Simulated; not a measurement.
HfO$_{6}$: single-point calculation

- system: HfO$_{6}$ (7 atoms in the cell)
- method: DFT with PBE, PAW plane waves, no spin polarisation

The structure is a generated one, with these elements put on the sites of a known structure type; it need not be a known phase. Figures and captions count atoms from 1; the log counts them from 0 in places.

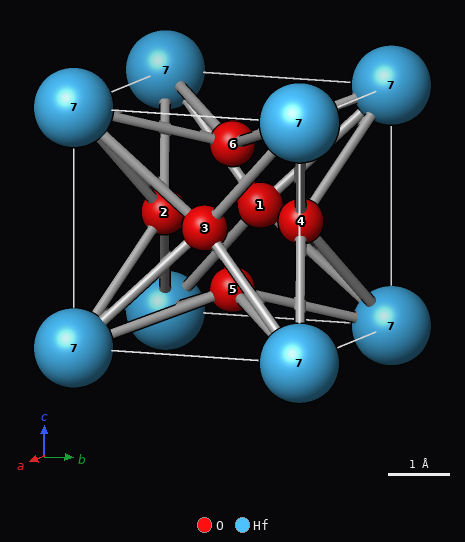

**Figure 1.** The structure (ball-and-stick view of the cell of the calculation, seen slightly off an axis; atoms are numbered from 1 in the order of the input).

Summary

```json
{"quantity": "outcome", "value": "converged"}
{"quantity": "space group (tolerance 0.01 Å)", "value": "Pm-3m (221)"}
{"quantity": "electrons treated", "value": "62"}
{"quantity": "free energy", "value": "−19091.2382 eV"}
{"quantity": "Fermi energy", "value": "14.156 eV"}
{"quantity": "pressure", "value": "84.43 GPa"}
{"quantity": "largest force (length of the vector)", "value": "10.355 eV/Å"}
{"quantity": "hardware", "value": "1 thread of an Arm (aarch64) CPU, shared host"}
{"quantity": "wall time", "value": "24 s"}
{"quantity": "peak memory", "value": "0.36 GiB"}
```

Spin–orbit coupling is left out, which matters for Hf. The cell is under a pressure of 84 GPa at this level, so it is not at its volume of zero pressure.

The input
```yaml
crystal:
  lattice:
    - [4.015744, 0.0, 0.0]
    - [0.0, 4.015744, 0.0]
    - [0.0, 0.0, 4.015744]
  atoms:
    - { symbol: O, position: [0.197, 0.5, 0.5] }
    - { symbol: O, position: [0.5, 0.197, 0.5] }
    - { symbol: O, position: [0.803, 0.5, 0.5] }
    - { symbol: O, position: [0.5, 0.803, 0.5] }
    - { symbol: O, position: [0.5, 0.5, 0.197] }
    - { symbol: O, position: [0.5, 0.5, 0.803] }
    - { symbol: Hf, position: [0.0, 0.0, 0.0] }
  symmetry: { tolerance: 0.0003 }
kpoints:
  mp_grid: { grid: [6, 6, 6], shift: [0, 0, 0] }
  band_path:
    path:
      - [0.0, 0.0, 0.0]
      - [0.0, 0.5, 0.0]
      - [0.5, 0.5, 0.0]
      - [0.0, 0.0, 0.0]
      - [0.5, 0.5, 0.5]
      - [0.0, 0.5, 0.0]
      - [0.5, 0.5, 0.5]
      - [0.5, 0.5, 0.0]
    npoints: 10
magnetization:
  spin_polarized: false
scf:
  occupations: { method: gaussian, width: 0.0117 }
  lower_state_search: "off"
  max_iter: 200
hamiltonian:
  pseudopotentials: { kind: paw }
  xc: pbe
basis:
  ecutwfc: 420
  fft_grid_basis: typed
output:
  forces: true
  stress: true
  eigenvalues: true
  bader: true
  populations: true
  elf: true
  write_potential: true
  volumetric_format: npy
  dos:
    e_range: [-12, 8]
    de: 0.05
    projected: { site_lists: { Hf: [Hf], O: [O] } }
  write_density: true
checkpoint:
  read: saved_state
```

Launch command:
```bash
dft run input.yaml --threads 1 --pin off --max-ram 2560MiB --backend cpu --events-out ev --progress --plain --runs-dir out
```

Log
```
Warning: checkpoint.read: basis.xc_grid differs: saved 1, current 2 (points along each axis for each point of the dense box; where the key is left out runs that use forces, runs that use the stress, dielectric runs by a finite field, finite-displacement phonons, runs of phonons.displacement_patterns under a GGA or a meta-GGA, phonons by method: dfpt, dielectric runs by the response, runs on support functions, runs on PAW files under a meta-GGA or a hybrid on one, runs at kind: all_electron or under a hybrid on a GGA, runs under a text's formulas of a gradient, and runs on PAW files that evaluate rPW86 or Becke's exchange or LYP's correlation can take a finer level, which can go by the root key accuracy; a number is taken as typed: the saved number, typed, holds this deck to the state's level, where the deck is accepted there); the SCF iterates at this deck's level from the saved density; a trajectory continued from that state goes on on another energy surface; basis.xc_grid: 1, typed and accepted, keeps it on the saved one
Engine: dft, aarch64-unknown-linux-gnu
Pseudopotentials: kind: paw
Pseudopotential: O, paw, valence charge 6, recommended cutoff 420 eV (normal), O.paw
Pseudopotential: Hf, paw, valence charge 26, recommended cutoff 420 eV (normal), Hf.paw
Functional definition: PBE
  parameter kappa = 0.804
  parameter beta = 0.06672455060314922
  exchange = pbe_x(kappa = kappa, mu = beta*pi^2/3)
  correlation = pbe_c(beta = beta)
Crystal: 7 atoms, lattice volume = 64.759 Å³
Basis set: ecut = 420 eV, 1309 PW (Γ), exchange–correlation on 54×54×54 points (8 copies of the dense FFT grid, shifted against one another)
Bands: 38, of which v1, the nominal top of the filled ones, is band 31 counted from 1 (30 counted from 0)
Symmetry: 48 space group operations
Space group: Pm-3m (ITA 221), of the structure as read, at distance tolerance 1.2e-3 Å
k-points: 20 of 216
Non-local potential: O, projectors of the file, l = 0: 2, l = 1: 2, l = 2: 1
Non-local potential: Hf, projectors of the file, l = 0: 3, l = 1: 2, l = 2: 2, l = 3: 3
PAW form: soft (Blöchl's): semilocal exchange-correlation on the pseudo side does not see the compensation charge
PAW one-centre angular grid: O, 110 points (default); XC on 64 Gauss nodes
PAW one-centre angular grid: Hf, 590 points (default); XC on 64 Gauss nodes
Initial density: read from a saved state, or passed on in memory by an earlier SCF of this step, an earlier step, the calling program or the single point that the run made first
Initial wavefunctions: pseudopotential atomic-orbital guess
Functional: x = pbe(κ = 0.804, μ = 0.2195149727645171), c = pbe(β = 0.06672455060314922)
iter 1 solved again at ethr=3.14e-4 eV; its pass at ethr=3.10e-3 eV (dr2=1.95e-1 eV) is discarded
SCF iter   1: F=—  HF=-19091.252467 eV  |F-HF|=—  |Δ(HF+E_count)|=         —  Δρ=1.26e-2  dr2=1.92e-1  ethr=3.14e-4  ⟨swp⟩=1.2  Hψ=3269  notcnv=0
preconditioner: auto → Resta (q_TF=auto, 2.709 Å⁻¹)  ε∞=7.1  [insulator: Δε(μ)=0.033 eV  Ē_g=14.478 eV  σ=0.012 eV  W_gap=0.58  n_scr=18 (ndim 8)  ℏωp=35.7 eV  f_vac=0.000  D(μ)=11.08/eV (n_scr^D=178)  ε∞_Penn≈7.1]
SCF iter   2: F=—  HF=-19091.243291 eV  |F-HF|=—  |Δ(HF+E_count)|=   9.18e-3  Δρ=5.19e-3  dr2=4.48e-2  ethr=3.10e-4  ⟨swp⟩=1.0  Hψ=760  notcnv=0
SCF iter   3: F=—  HF=-19091.239948 eV  |F-HF|=—  |Δ(HF+E_count)|=   3.34e-3  Δρ=1.64e-3  dr2=4.85e-3  ethr=7.22e-5  ⟨swp⟩=1.8  Hψ=788  notcnv=0
SCF iter   4: F=—  HF=-19091.239427 eV  |F-HF|=—  |Δ(HF+E_count)|=   5.21e-4  Δρ=2.41e-4  dr2=2.18e-5  ethr=7.83e-6  ⟨swp⟩=2.0  Hψ=931  notcnv=0
SCF iter   5: F=—  HF=-19091.238243 eV  |F-HF|=—  |Δ(HF+E_count)|=   1.18e-3  Δρ=6.13e-5  dr2=2.40e-6  ethr=3.51e-8  ⟨swp⟩=2.0  Hψ=1357  notcnv=0
SCF iter   6: F=—  HF=-19091.238244 eV  |F-HF|=—  |Δ(HF+E_count)|=   1.65e-6  Δρ=3.26e-5  dr2=7.13e-7  ethr=3.87e-9  ⟨swp⟩=2.1  Hψ=1394  notcnv=0
SCF iter   7: F=—  HF=-19091.238243 eV  |F-HF|=—  |Δ(HF+E_count)|=   1.94e-6  Δρ=1.46e-5  dr2=1.67e-7  ethr=1.15e-9  ⟨swp⟩=2.2  Hψ=1380  notcnv=0
SCF iter   8: F=-19091.238243 eV  HF=-19091.238243 eV  |F-HF|=1.99e-9  |Δ(HF+E_count)|=   6.53e-8  Δρ=3.39e-6  dr2=9.09e-9  ethr=1.61e-10  ⟨swp⟩=7.0  Hψ=4399  notcnv=0
SCF 1 converged in 8 iterations: F = -19091.238243 eV  dr2 = 9.09e-9
  greatest PAW one-centre occupation: 0.999 electrons in one spin orbital (limit 2), on the Hf atom at site 6 (counted from 0), in its partial waves of l = 3
```

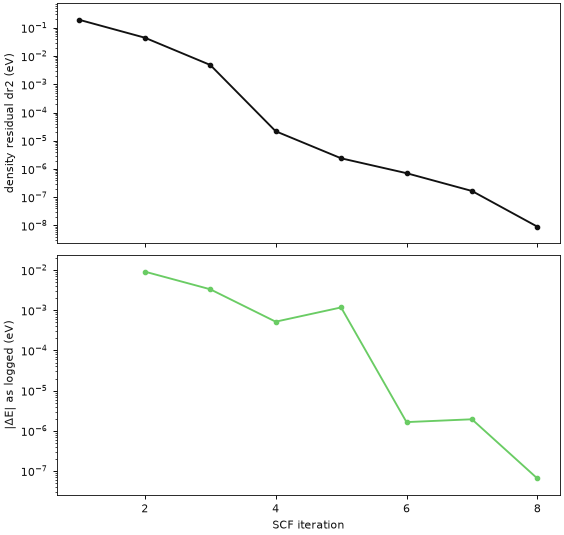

**Figure 2.** Convergence of the self-consistent field: density residual dr2 and size of the energy change against the SCF iteration. The residual falls at every step.

```
NSCF: frozen V_eff on 71 k-points
SCF converged after 8 iterations
Free energy (F): -19091.238243 eV
Harris-Foulkes:  -19091.238243 eV  (|F-HF|=1.99e-9)
Internal energy: -19091.237913 eV  (E = F + TS)
E sigma→0 (E₀):  -19091.238078 eV
Entropy (-TS):   -0.000330 eV (-0.047 meV/atom)
Fermi energy:    14.155535 eV
--- Per-component energies (eV) ---
  E_band       = -65.345678
  E_kinetic    = 1486.542791
  E_local      = -7170.783567  (includes V_loc(G=0)·N_el)
  E_nonlocal   = -951.924218
  E_hartree    = 3088.654406
  E_xc         = -744.472010
  E_vxc        = -834.019027  (∫ρ·V_xc dr)
  E_paw        = -7863.079252  (= ΣΔE_a)
  E_vpaw       = 1227.514042  (= ΣTr[D̂ρ^β])
  E_aug_tail   = 0.013327  (compensation charges beyond the density's cutoff)
  E_ewald      = -6936.189390
  E_smearing   = -0.000330  (= −TS)
  E_closure    = -0.000000  (closes the sum)
  Σ components = -19091.238243   (vs F -19091.238243, Δ=0.00e0)
--- Forces (eV/Å), atoms counted from 1 ---
  atom   1  O    -10.35525791     0.00000000     0.00000000
  atom   2  O     -0.00000000   -10.35525791     0.00000000
  atom   3  O     10.35525791    -0.00000000     0.00000000
  atom   4  O      0.00000000    10.35525791    -0.00000000
  atom   5  O     -0.00000000     0.00000000   -10.35525791
  atom   6  O      0.00000000    -0.00000000    10.35525791
  atom   7  Hf    -0.00000000     0.00000000     0.00000000
  max |Σ_I F_I| component: 3.63e-15 eV/Å
--- Stress (GPa, compression-positive) ---
       84.426715       0.000000       0.000000
        0.000000      84.426715       0.000000
        0.000000       0.000000      84.426715
  P = ⅓ Tr σ = 84.4267 GPa (844.267 kbar)
--- Band table (eV; the first three rows and the last of 20) ---
  k-point 0: bands = ["-50.7091", "-19.2234", "-19.2234", "-19.2234", "-13.4963", "-6.6525", "-6.6525", "-5.3234", "-5.3234", "-5.3234", "-0.7134", "-0.6908", "-0.6908", "-0.6908", "-0.6630", "-0.6630", "-0.6630", "-0.0519", "6.6547", "6.6547", "6.6547", "8.5027", "8.5027", "8.5027", "9.1317", "9.1317", "9.1317", "11.7382", "11.7382", "12.5917", "13.1214", "13.1214", "15.0795", "15.0795", "15.0795", "15.6491", "15.6491", "15.6491"]
  k-point 1: bands = ["-50.7089", "-19.2337", "-19.2225", "-19.2225", "-13.3916", "-7.5423", "-6.6463", "-5.3081", "-5.3081", "-4.5464", "-0.7140", "-0.6903", "-0.6903", "-0.6893", "-0.6654", "-0.6635", "-0.6635", "0.4365", "6.1254", "6.1254", "6.6775", "7.6741", "8.6068", "8.6068", "8.8911", "9.7343", "9.7343", "11.0882", "11.7448", "13.3166", "13.4384", "13.4679", "14.8115", "14.8115", "14.9849", "15.5873", "15.5873", "16.0283"]
  k-point 2: bands = ["-50.7087", "-19.2543", "-19.2207", "-19.2207", "-13.1515", "-8.5914", "-6.6339", "-5.2769", "-5.2769", "-3.7999", "-0.7150", "-0.6894", "-0.6894", "-0.6861", "-0.6681", "-0.6645", "-0.6645", "1.8406", "5.4594", "5.4594", "5.9474", "6.7246", "8.4925", "8.5344", "8.5344", "9.9431", "10.9607", "10.9607", "11.7533", "14.0933", "14.1130", "14.5176", "14.5176", "14.7996", "15.0721", "15.0889", "15.0889", "16.0293"]
  k-point 19: bands = ["-50.7075", "-19.2472", "-19.2472", "-19.2472", "-11.8076", "-8.9301", "-8.9301", "-8.9301", "-0.7131", "-0.6870", "-0.6870", "-0.6870", "-0.6675", "-0.6675", "-0.6675", "0.0117", "0.0117", "3.9575", "3.9575", "3.9575", "4.1982", "4.1982", "4.1982", "10.3281", "12.3349", "12.3349", "12.3349", "12.3752", "12.3752", "12.3752", "12.8315", "12.8315", "12.8315", "15.1467", "15.4783", "15.4783", "15.8012", "15.8012"]
--- Löwdin populations: 7 sites ---
  site symbol       q [e]
     0      O      6.1516
     1      O      6.1516
     2      O      6.1516
     3      O      6.1516
     4      O      6.1516
     5      O      6.1516
     6     Hf     24.8710
  spilling = 0.003533 (of n_electrons = 62.000000)
--- Bader charges: 7 sites ---
  site symbol  charge [e]  shift [e]
     0      O     -0.2919     0.0000
     1      O     -0.2919     0.0000
     2      O     -0.2919     0.0000
     3      O     -0.2919     0.0000
     4      O     -0.2919     0.0000
     5      O     -0.2919     0.0000
     6     Hf      1.7512     0.0000
  estimated error of the sums over rays = 1.4e-4 e
```

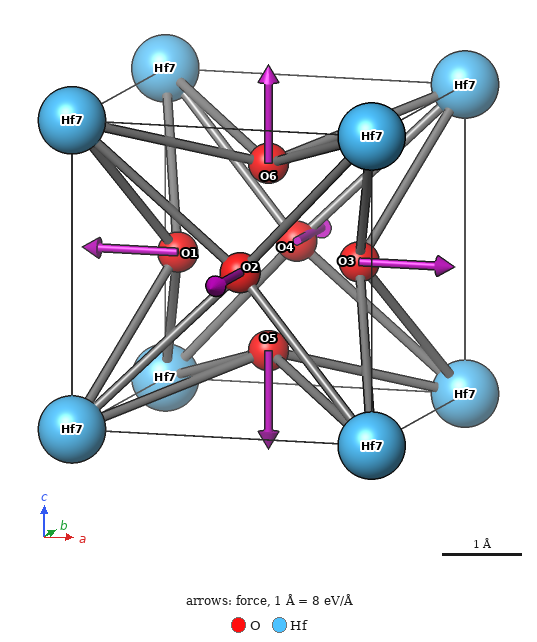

**Figure 3.** Forces on the atoms as pink arrows (ball-and-stick view of the cell of the calculation, seen slightly off an axis; atoms are numbered from 1 in the order of the input). The largest act on all 6 O atoms (10.36 eV/Å). The geometry is not a stationary point of this energy.

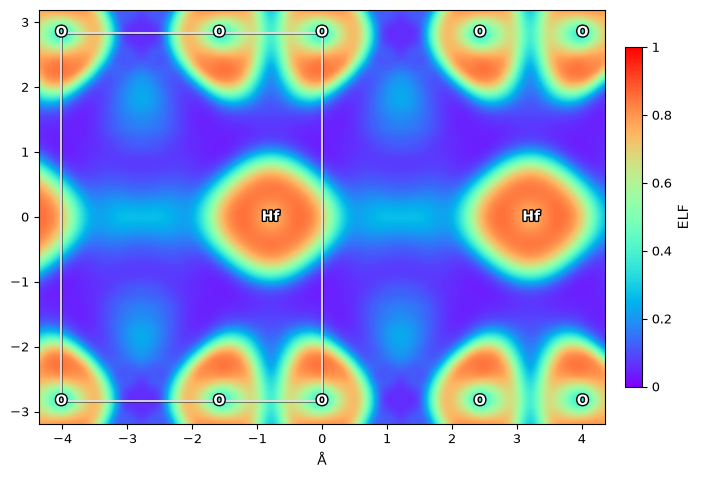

**Figure 4.** Electron localisation function on the (110) plane of the conventional cell. The section cuts through O and Hf sites. The strong features right at Hf lie inside the PAW spheres (semicore, d or f shells) and say nothing about bonding. The plotted fields are those of the smooth pseudo-waves, so they aren't physical inside the PAW spheres.
